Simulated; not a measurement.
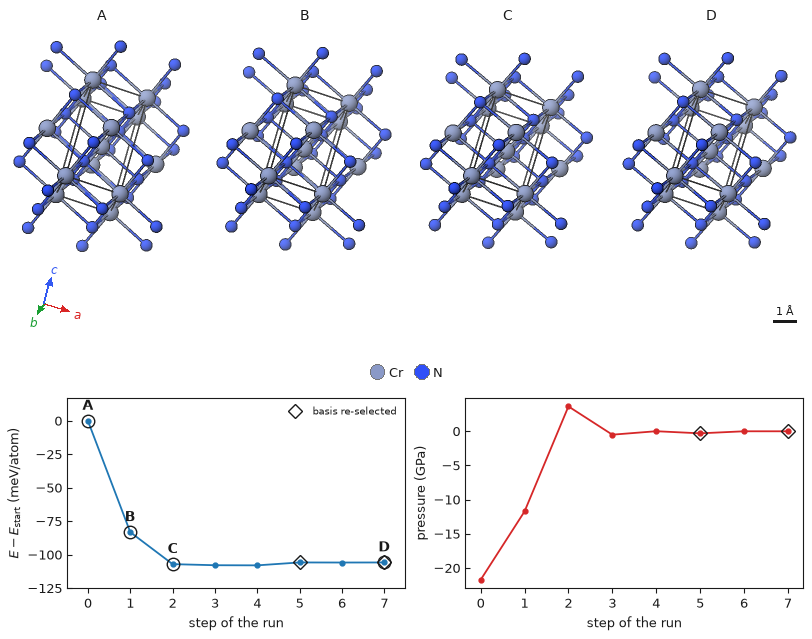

Frames of a relaxation of solid CrN (a generated structure, set up in Fm-3m), marked on the history of the run. The picture is a ball-and-stick view of the reduced cell, seen from a free direction. Lengths and directions refer to the drawn axes.

These are results of an electronic-structure code, DFT, PAW plane waves, PBE, not measurements.

The input:
```yaml
crystal:
  lattice:
    - [4.29956109, 2.14978055, 2.14978055]
    - [2.14978055, 4.29956109, 2.14978055]
    - [2.14978055, 2.14978055, 4.29956109]
  atoms:
    - { symbol: Cr, position: [0.0, 0.0, 0.0], spin: 2.4 }
    - { symbol: Cr, position: [0.5, 0.5, 0.5], spin: -2.4 }
    - { symbol: "N", position: [0.25, 0.25, 0.25] }
    - { symbol: "N", position: [0.75, 0.75, 0.75] }
kpoints:
  mp_grid: { grid: [7, 7, 7], shift: [0, 0, 0] }
magnetization:
  spin_polarized: true
scf:
  occupations: { method: fermi_dirac, width: 0.0103 }
hamiltonian:
  pseudopotentials: { kind: paw }
  xc: pbe
basis:
  ecutwfc: 420
output:
  forces: true
  stress: true
  eigenvalues: true
relax:
  max_steps: 40
  cell: {}
```

Launched with:
```bash
dft run input.yaml --threads 1 --pin off --max-ram 2560MiB --backend cpu --events-out ev --progress --plain --runs-dir out
```

Question: What happens along the run?

Answer: Over 5 accepted moves (7 points after the start) the energy falls by 106 meV per atom. All forces vanish by symmetry, so only the cell relaxes. Pressure: −21.71 GPa at the start and 0.00 GPa at the end. At 2 points the geometry stayed and the basis and grid were re-selected for the new cell (energy shift of 2.2 meV per atom at most each time). No atom moves by more than 0.005 Å relative to the cell. The drawn cell changes as follows: a = b 3.040 → 3.001 Å (−1.3 %), c 5.266 → 4.851 Å (−7.9 %), α 73.2° → 72.0°, β 73.2° → 72.0°; the volume changes by −11.1 %. Some distances before and after: Cr1–N3 2.150 → 2.070 Å. Bond angles that change, for instance: N3–Cr2–N3 90.0° → 92.9°, N3–Cr2–N4 90.0° → 87.1°, Cr1–N4–Cr2 90.0° → 87.1°. The space group (tolerance 0.01 Å) goes from Fm-3m (No. 225) to R-3m (No. 166). The run took 17 s on 1 thread of Intel(R) Xeon(R) 6975P-C (Granite Rapids), with other jobs on the host, peak memory 0.42 GiB. Energy changes below include the shifts from bases selected anew. From step 0 to 1: volume −5.9 %, energy −83.1 meV per atom. From step 1 to 2: volume −6.7 %, energy −23.9 meV per atom. From step 2 to 7: volume +1.3 %, energy +1.3 meV per atom.

| step | E − E(0), meV/atom | pressure, GPa | volume, Å³/atom | note |
| --- | --- | --- | --- | --- |
| 0 | 0.00 | -21.71 | 9.935 |  |
| 1 | -83.12 | -11.72 | 9.346 |  |
| 2 | -107.00 | 3.63 | 8.724 |  |
| 3 | -107.81 | -0.50 | 8.860 |  |
| 4 | -107.90 | 0.01 | 8.845 |  |
| 5 | -105.73 | -0.30 | 8.845 | same geometry, new basis |
| 6 | -105.79 | 0.00 | 8.834 |  |
| 7 | -105.74 | 0.00 | 8.834 | same geometry, new basis |
